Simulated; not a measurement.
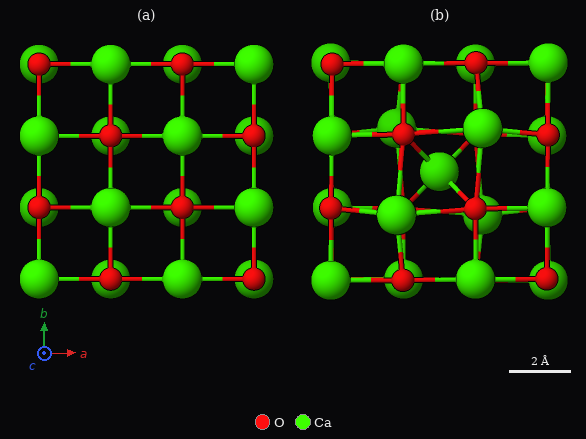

Left: perfect CaO. Right: the same region with one point defect, after relaxing the atoms in a supercell of 64 sites. A ball-and-stick model of the atoms within 6.0 Å of one point, in a slice 3.4 Å thick across the line of sight, seen along the c axis.

These are results of an electronic-structure code, DFT, PBEsol, PAW, plane waves, not measurements. Set-up: plane-wave cutoff 420 eV; k-point mesh 1 × 1 × 1; mesh shifted by (0.25, 0.25, 0.25); collinear spin. Fermi-Dirac smearing of 0.01 eV. A uniform background neutralises the charged cell. The axes drawn are those of the host's conventional cell.

Which defect is it?

An extra calcium atom is put between the host's atoms (an interstitial).

The charge state of the cell is +1.

How does the lattice respond?

The Ca atom starts at a place that has, in the undisturbed host, about 4 Ca at 2.06 to 2.07 Å, 4 O at 2.06 to 2.07 Å around it and ends with 4 O at 2.11 Å, 4 Ca at 2.50 Å. Of the host's atoms, a calcium atom moves furthest from its site, by 0.43 Å. The cell's net moment is 1.00 μB.

Limits of the set-up: the cell is charged, on a uniform background, and energies carry no finite-size correction.

The PBEsol relaxation behind this (65 atoms in its input) took 6 s of wall time on one NVIDIA GB200 GPU, with 8 threads of Arm Neoverse V2. Launch command: `dft run in.yaml --threads 8 --pin off --max-ram 118750MiB --runs-dir r --events-out ev --progress --plain --backend cuda --devices 0, --max-vram 170GiB`. The machine was shared with other jobs. The program was a development build.
